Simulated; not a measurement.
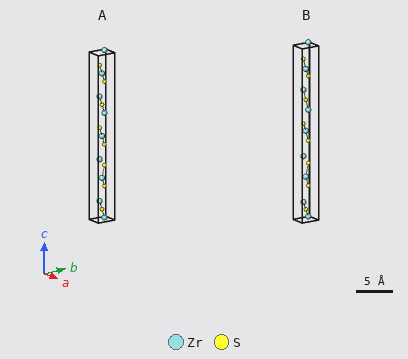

Two geometries of crystalline ZrS (a generated structure, set up in P-3m1), drawn at one scale. One is the start of a relaxation, the other its converged end. Style: ball-and-stick. Shown: the cell of the calculation (origin shifted), slightly off an axis.

The calculation used DFT PBE, scalar-relativistic, plane waves, PAW. (plane-wave cutoff 420 eV; k-point mesh 12 × 12 × 2; occupations gaussian; smearing width 0.1 eV; no spin polarisation; cell and atoms relaxed; force threshold 0.01 eV/Å; at most 45 steps)

**Which geometry has the lower energy?**

Structure B is the relaxed one. Case: stacking ABACBACB. The energy falls by 0.430 eV per cell of the calculation in 9 accepted moves (11 points after the start). The largest force component goes from 0.46 to 0.0021 eV/Å. The pressure goes from 0.27 to 0.00 GPa. The line search rejected the trial step at point 6 of the run, counted from 0. At 1 point the geometry stayed and the basis and grid were re-selected for the new cell (energy shift of 1.3 meV per cell of the calculation at most each time). The largest moves relative to the cell, 0.26 Å, are those of Zr atoms. By element the largest moves are Zr 0.26 Å, S 0.10 Å. The drawn cell changes as follows: a = b 3.708 → 3.662 Å (−1.2 %), c 24.004 → 24.984 Å (+4.1 %); the volume changes by +1.5 %. Among the contacts that change: Zr–Zr 3.686 → 3.407 Å, Zr–Zr 3.686 → 3.438 Å, S–Zr 2.614 → 2.744 Å, S–Zr 2.614 → 2.501 Å. Bond angles that change, for instance: S–Zr–S 180.0° → 172.7°, Zr–S–Zr 89.7° → 96.3°, S–Zr–S 180.0° → 173.7°. The space group stays P-3m1 (No. 164). The run took 6.6 min on 1 thread of Intel(R) Xeon(R) 6975P-C (Granite Rapids), with other jobs on the host, peak memory 1.1 GiB.
